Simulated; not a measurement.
# Run report: Ge₃Si, geometry relaxation (part 2 of 2)

The same run, continued: Ge₃Si (P-6m2, 4 atoms in the cell); DFT PBE, scalar-relativistic, plane waves, PAW, no spin polarisation; cutoff 420 eV, 18×18×6 k-mesh, Gaussian smearing of 0.1 eV. The structure was made by a generator, so it may or may not be a known phase.

Geometry of the input (Å; fractional positions):
```
2.9631  0.0000  0.0000
-1.4816  2.5661  0.0000
0.0000  0.0000  9.6069
Si 0.3333  0.6667  0.0000
Ge 0.6667  0.3333  0.2500
Ge 0.6667  0.3333  0.7500
Ge 0.3333  0.6667  0.5000
```

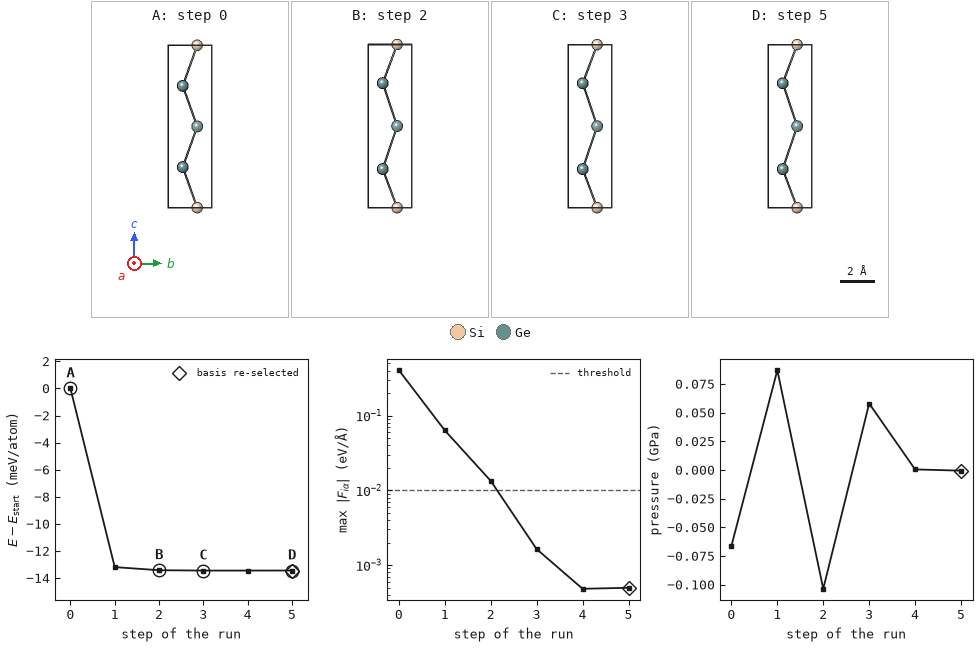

*Frames of the relaxation (ball-and-stick view of the cell of the calculation, along the a axis) above the curves, on which the letters mark them (the first geometry is step 0 here and step 1 in the log).*

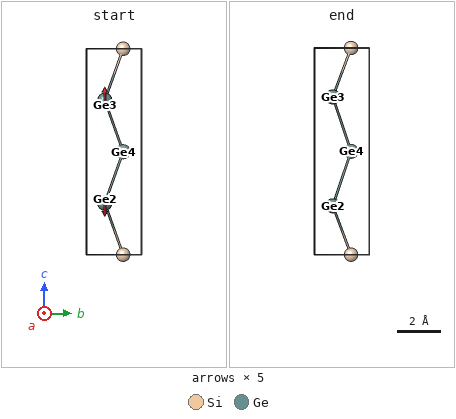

*Before (left) and after (right) the relaxation, at one scale (ball-and-stick view of the cell of the calculation, along the a axis). The red arrows give the displacements (without the part carried along by the change of the cell), magnified 5 times.*

The largest moves relative to the cell, 0.13 Å, are those of Ge2 and Ge3. Si stays in place. Cell: a = b 2.963 → 2.955 Å (−0.3 %), c 9.607 → 9.643 Å (+0.4 %). Volume −0.1 %. Distances before and after: Ge2–Ge4 2.949 → 3.060 Å, Si1–Ge2 2.949 → 2.849 Å, Ge2–Ge2 2.963 → 2.955 Å. Among the angles that change: Ge2–Si1–Ge3 109.1° → 106.4°, Ge2–Si1–Ge2 60.3° → 62.5°. The space group stays P-6m2 (No. 187). The energy falls by 13.4 meV per atom in 4 geometry steps. Largest force component: 0.4 eV/Å at the start, 0.0005 eV/Å at the end. Pressure: −0.07 GPa at the start and 0.00 GPa at the end. A last SCF at the same geometry on a re-selected plane-wave basis shifts the energy by +0.0 meV per atom. (Atoms are counted from 1 in the order of the input.)

```
basis re-selected at this cell: Δ(F+E_penalty+E_count) = +1.994e-5 eV, ΔP = -0.001 GPa vs the last step (what re-selecting the basis moved, of the pressure what is left beyond the Pulay correction that the steps carried, after the strain that the cell walked since its last selection, with what the two solves' SCF thresholds leave and, on support functions, any second-order correction that the steps lacked; it is no measure of the basis error at this ecutwfc). This SCF's stress stands 9.71e-3 GPa from its target on what of the cell is left free (relax.cell.stress_tol is 5.00e-2 GPa) and its largest allowed force component is 4.96e-4 eV/Å (relax.f_tol is 1.00e-2 eV/Å): within both
SCF converged after 5 iterations
Free energy (F): -13519.097435 eV
Harris-Foulkes:  -13519.097435 eV  (|F-HF|=3.64e-12)
Internal energy: -13519.090446 eV  (E = F + TS)
E sigma→0 (E₀):  -13519.093940 eV
Entropy (-TS):   -0.006989 eV (-1.747 meV/atom)
Fermi energy:    10.643318 eV
--- Per-component energies (eV) ---
  E_band       = -336.419205
  E_kinetic    = 369.141094
  E_local      = -7348.106908  (includes V_loc(G=0)·N_el)
  E_nonlocal   = 1270.709519
  E_hartree    = 3265.916691
  E_xc         = -282.047134
  E_vxc        = -240.317013  (∫ρ·V_xc dr)
  E_paw        = -6560.277099  (= ΣΔE_a)
  E_vpaw       = -919.680136  (= ΣTr[D̂ρ^β])
  E_aug_tail   = 0.000939  (compensation charges beyond the density's cutoff)
  E_ewald      = -4234.427547
  E_smearing   = -0.006989  (= −TS)
  E_closure    = 0.000000  (closes the sum)
  Σ components = -13519.097435   (vs F -13519.097435, Δ=0.00e0)
--- Forces (eV/Å), atoms counted from 1 ---
  atom   1  Si    -0.00000000    -0.00000000     0.00000000
  atom   2  Ge     0.00000000     0.00000000     0.00049601
  atom   3  Ge     0.00000000     0.00000000    -0.00049601
  atom   4  Ge     0.00000000    -0.00000000     0.00000000
  max |Σ_I F_I| component: 9.25e-17 eV/Å
--- Stress (GPa, compression-positive) ---
        0.003987      -0.000000       0.000000
        0.000000       0.003987       0.000000
        0.000000       0.000000      -0.009713
  P = ⅓ Tr σ = -0.0006 GPa (-0.006 kbar)
--- Band table (eV; the first three rows and the last of 148) ---
  k-point 0: bands = ["-14.1074", "-14.0908", "-14.0908", "-14.0852", "-14.0845", "-14.0845", "-14.0837", "-14.0813", "-14.0813", "-14.0419", "-14.0419", "-14.0152", "-14.0152", "-14.0077", "-14.0077", "-2.5803", "-1.1698", "-0.8280", "3.0386", "5.0214", "11.8599", "11.9963", "17.2855", "17.2855", "18.5922", "18.5922", "18.7012", "18.7012"]
  k-point 1: bands = ["-14.1074", "-14.0908", "-14.0908", "-14.0852", "-14.0845", "-14.0845", "-14.0837", "-14.0813", "-14.0813", "-14.0420", "-14.0420", "-14.0152", "-14.0152", "-14.0077", "-14.0077", "-2.5378", "-1.4979", "-0.4256", "2.6360", "5.5195", "10.4612", "13.4501", "17.3009", "17.3009", "18.4186", "18.4186", "18.8604", "18.8604"]
  k-point 2: bands = ["-14.1074", "-14.0908", "-14.0908", "-14.0850", "-14.0845", "-14.0845", "-14.0838", "-14.0813", "-14.0813", "-14.0420", "-14.0420", "-14.0151", "-14.0151", "-14.0077", "-14.0077", "-2.4125", "-1.8696", "0.1469", "1.9356", "6.5248", "9.0744", "14.9860", "17.3352", "17.3352", "18.2330", "18.2468", "18.2468", "18.9919"]
  k-point 147: bands = ["-14.0957", "-14.0849", "-14.0806", "-14.0552", "-14.0539", "-14.0536", "-14.0467", "-14.0444", "-14.0393", "-14.0379", "-14.0351", "-14.0275", "-14.0112", "-14.0112", "-14.0065", "4.1279", "4.4846", "4.5779", "4.9431", "6.7118", "7.2291", "7.8888", "8.2554", "8.2558", "8.9600", "9.6643", "10.1918", "13.7844"]
--- Relaxed structure (5 steps of the walk, 5 accepted, 1 SCFs on fresh bases) ---
  F+E_penalty+E_count = -13519.09743468 eV   max|allowed force component| = 4.960e-4 eV/Å   (the final SCF, on the basis selected at the relaxed cell)
  cell:  # Å, volume = 72.9463 Å³
    - [2.9554374052821824, 0.0, 0.0]
    - [-1.4777187026410912, 2.5594838722691358, 0.0]
    - [0.0, 0.0, 9.643381930075009]
  atoms:
    - { symbol: Si, position: [0.33333333333333337, 0.6666666666666666, 8.746353427316668e-20] }
    - { symbol: Ge, position: [0.6666666666666666, 0.3333333333333333, 0.23657042387071403] }
    - { symbol: Ge, position: [0.6666666666666666, 0.3333333333333333, 0.763429576129286] }
    - { symbol: Ge, position: [0.33333333333333337, 0.6666666666666666, 0.49999999999999994] }
```

### Trajectory as extended XYZ (Å, eV, eV/Å), 6 frames, from step=1 to step=6
```
4
Lattice="2.9631 0.0000 0.0000 -1.4816 2.5661 0.0000 0.0000 0.0000 9.6069" Properties=species:S:1:pos:R:3:forces:R:3 step=1 energy=-13519.04368 pressure_GPa=-0.07
Si    0.0000    1.7108    0.0000    0.0000   0.0000   0.0000
Ge    1.4816    0.8554    2.4017    0.0000   0.0000  -0.4049
Ge    1.4816    0.8554    7.2052    0.0000   0.0000   0.4049
Ge    0.0000    1.7108    4.8035    0.0000   0.0000   0.0000
4
Lattice="2.9557 0.0000 0.0000 -1.4778 2.5597 0.0000 0.0000 0.0000 9.6397" Properties=species:S:1:pos:R:3:forces:R:3 step=2 energy=-13519.09643 pressure_GPa=0.09
Si    0.0000    1.7065    0.0000    0.0000   0.0000   0.0000
Ge    1.4778    0.8532    2.2643    0.0000   0.0000   0.0633
Ge    1.4778    0.8532    7.3754    0.0000   0.0000  -0.0633
Ge    0.0000    1.7065    4.8199    0.0000   0.0000   0.0000
4
Lattice="2.9559 0.0000 0.0000 -1.4780 2.5599 0.0000 0.0000 0.0000 9.6530" Properties=species:S:1:pos:R:3:forces:R:3 step=3 energy=-13519.09735 pressure_GPa=-0.10
Si    0.0000    1.7066    0.0000    0.0000   0.0000   0.0000
Ge    1.4780    0.8533    2.2870    0.0000   0.0000  -0.0134
Ge    1.4780    0.8533    7.3660    0.0000   0.0000   0.0134
Ge    0.0000    1.7066    4.8265    0.0000   0.0000   0.0000
4
Lattice="2.9544 0.0000 0.0000 -1.4772 2.5586 0.0000 0.0000 0.0000 9.6417" Properties=species:S:1:pos:R:3:forces:R:3 step=4 energy=-13519.09745 pressure_GPa=0.06
Si    0.0000    1.7057    0.0000    0.0000   0.0000   0.0000
Ge    1.4772    0.8529    2.2817    0.0000   0.0000  -0.0016
Ge    1.4772    0.8529    7.3600    0.0000   0.0000   0.0016
Ge    0.0000    1.7057    4.8208    0.0000   0.0000   0.0000
4
Lattice="2.9554 0.0000 0.0000 -1.4777 2.5595 0.0000 0.0000 0.0000 9.6434" Properties=species:S:1:pos:R:3:forces:R:3 step=5 energy=-13519.09745 pressure_GPa=0.00
Si    0.0000    1.7063    0.0000    0.0000   0.0000   0.0000
Ge    1.4777    0.8532    2.2813    0.0000   0.0000   0.0005
Ge    1.4777    0.8532    7.3620    0.0000   0.0000  -0.0005
Ge    0.0000    1.7063    4.8217    0.0000   0.0000   0.0000
4
Lattice="2.9554 0.0000 0.0000 -1.4777 2.5595 0.0000 0.0000 0.0000 9.6434" Properties=species:S:1:pos:R:3:forces:R:3 step=6 energy=-13519.09743 pressure_GPa=-0.00
Si    0.0000    1.7063    0.0000    0.0000   0.0000   0.0000
Ge    1.4777    0.8532    2.2813    0.0000   0.0000   0.0005
Ge    1.4777    0.8532    7.3620    0.0000   0.0000  -0.0005
Ge    0.0000    1.7063    4.8217    0.0000   0.0000   0.0000
```

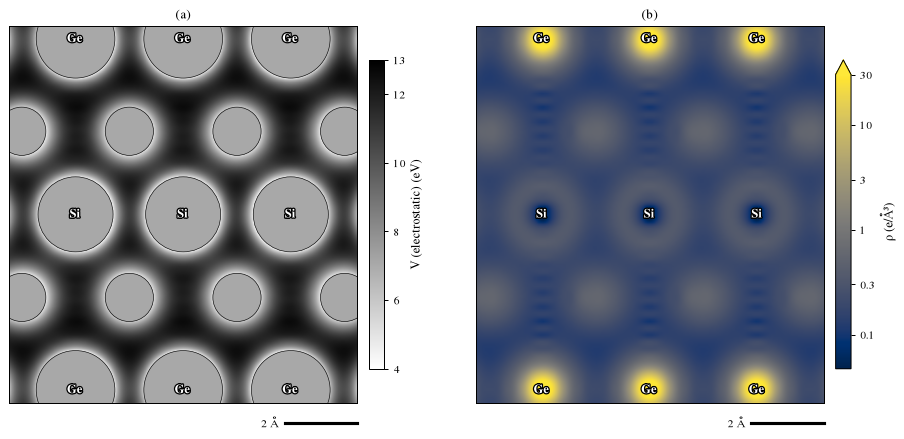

*(a) electrostatic potential (local pseudopotential plus Hartree) felt by an electron; (b) valence charge density (pseudo) on the (010) plane of the conventional cell. Grey discs, where drawn, cover atomic cores.*

The section cuts through Si and Ge sites. Ge–Ge (2.96 Å): ρ is about 0.21 e/Å³ halfway. Away from the nuclei the density in this plane falls to 0.1 e/Å³ at its lowest. Outside the cores the potential energy rises away from the atoms and is highest about 1.8 Å from the nearest atoms; outside the discs it spans about 8 eV, and its zero is arbitrary. The plotted fields are those of the smooth pseudo-waves, so they aren't physical inside the PAW spheres.

### Summary

| quantity | value |
| --- | --- |
| outcome | converged |
| space group (tolerance 0.01 Å) | P-6m2 (187) |
| electrons treated | 46 |
| free energy | −13519.0974 eV |
| Fermi energy | 10.643 eV |
| gap on the k-point mesh | none (metallic) |
| pressure | 0.00 GPa |
| final volume | 72.95 Å³ |
| largest force (length of the vector) at the end | under 0.001 eV/Å |
| final cell | a = 2.955 Å, b = 2.955 Å, c = 9.643 Å, α = 90.00°, β = 90.00°, γ = 120.00° |
| wall time | 2.6 min |
| peak memory | 0.54 GiB |

Hardware used: one thread of Intel Xeon at 2.7 GHz. The host was shared with other jobs. The program was a development build.
